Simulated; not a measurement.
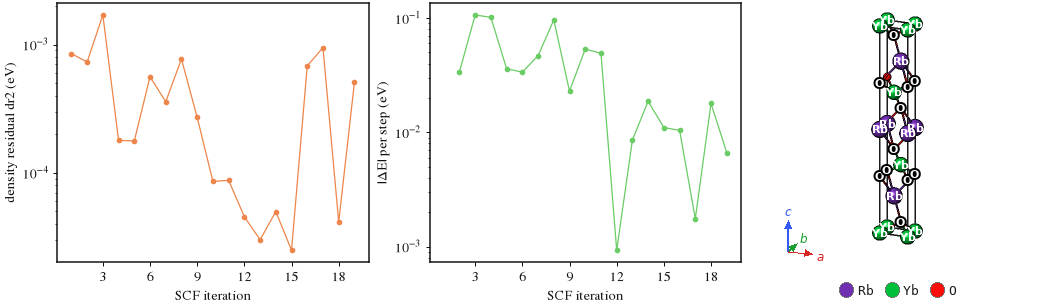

Beside the plot: the structure in its conventional cell.

Figure. SCF iterations of a calculation: density residual dr2, step-to-step change of the Harris–Foulkes energy. The run: RbYbO2 (R-3m, 4 atoms in the cell), by the program, DFT PBE+U, spin-orbit coupling, plane waves, PAW; cutoff 420 eV, 8×8×8 k-mesh, Gaussian smearing of 0.05 eV, U = 6 eV on Yb f. The run starts from the density of an earlier run.

It was still iterating, at step 19, when the time limit ended it. The residual wanders between about 2.5 × 10⁻⁵ and 9 × 10⁻⁴ over the last 7 steps, with no lasting fall. The residual starts near 8 × 10⁻⁴ and ends near 5 × 10⁻⁴ eV.

A run of the PBE+U single point with spin-orbit coupling behind this was stopped at its time limit after 2.6 min of wall time on 4 threads of AMD EPYC (Zen 3). Shared host; development build.
